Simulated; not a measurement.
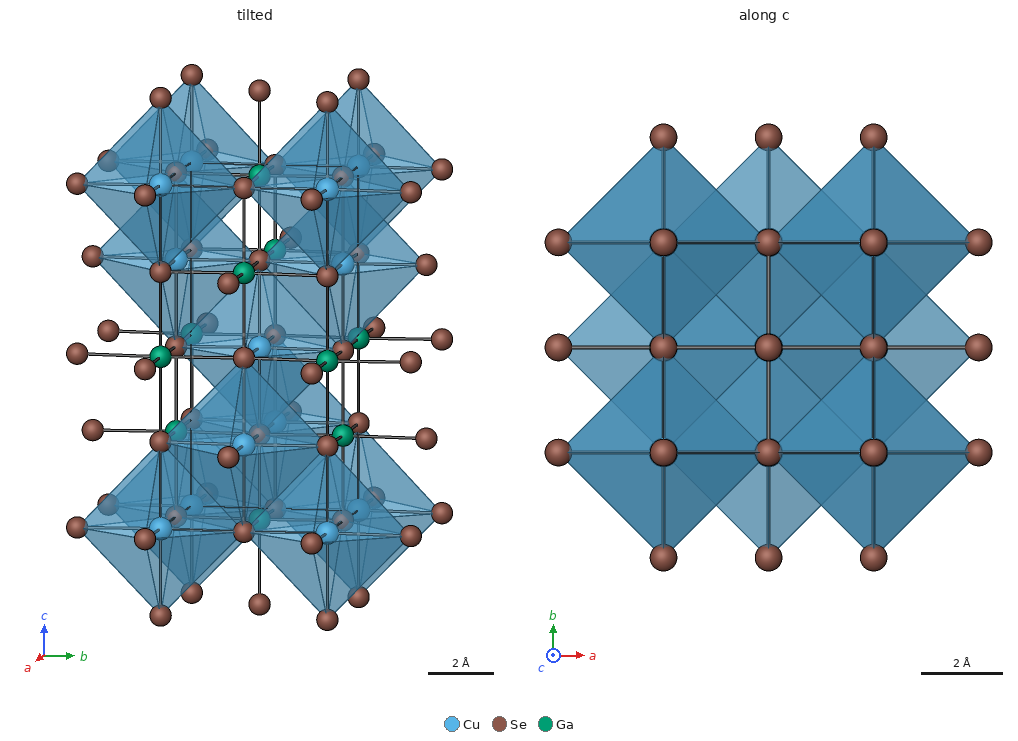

A polyhedral rendering, viewed slightly off an axis and along the c axis. Lines trace the edges of the conventional unit cell. Some neighbours outside the box are added.

GaCuSe2, space group I4_1/amd (No. 141), a = 5.229 Å, b = 5.229 Å, c = 10.695 Å, α = 90.00°, β = 90.00°, γ = 90.00°. Its origin is a structure type filled with these elements by a generator (whether the compound takes this form wasn't checked). Earlier steps of the study may have refined or changed the cell and positions. It was run through an electronic-structure code as a DFT input.

This one geometry was computed with an electronic-structure code (DFT, plane waves, PAW) at three levels of theory: PBE with spin-orbit coupling, PBE and r2SCAN. It was relaxed beforehand with r2SCAN.

> Which level gives the highest pressure at this volume, and what does that say about its equilibrium volume?

Highest: PBE with spin-orbit coupling (2.3 GPa) and PBE (2.3 GPa), which points to the largest equilibrium volume. Lowest, with the smallest volume: r2SCAN (0.0 GPa). Levels within 0.5 GPa of each other can't be told apart.

> How does the band gap change with the level of theory?

All levels give a metal.

> Collect the results in a table.

| level | cutoff (eV) | k-mesh of the run's cell | gap (eV) | pressure (GPa) |
| --- | --- | --- | --- | --- |
| PBE with spin-orbit coupling | 420 | 8×8×8 | metal | 2.3 |
| PBE | 420 | 8×8×8 | metal | 2.3 |
| r2SCAN | 500 | 8×8×8 | metal | 0.0 |

Gaps are taken on the k-mesh, the band path or extra points of each run.

Cost: 3 timed runs behind this (inputs of 8 atoms) needed 18 to 36 s of wall time each, on 2 threads of AMD EPYC 7R13 (Zen 3), plus one NVIDIA H100 GPU for one of the runs. Among them: PBE band structure, 23 s on 2 threads; r2SCAN single point, 36 s on 2 threads. This isn't a like-for-like benchmark. The hosts were shared, so the times are rough. The program was a development build.
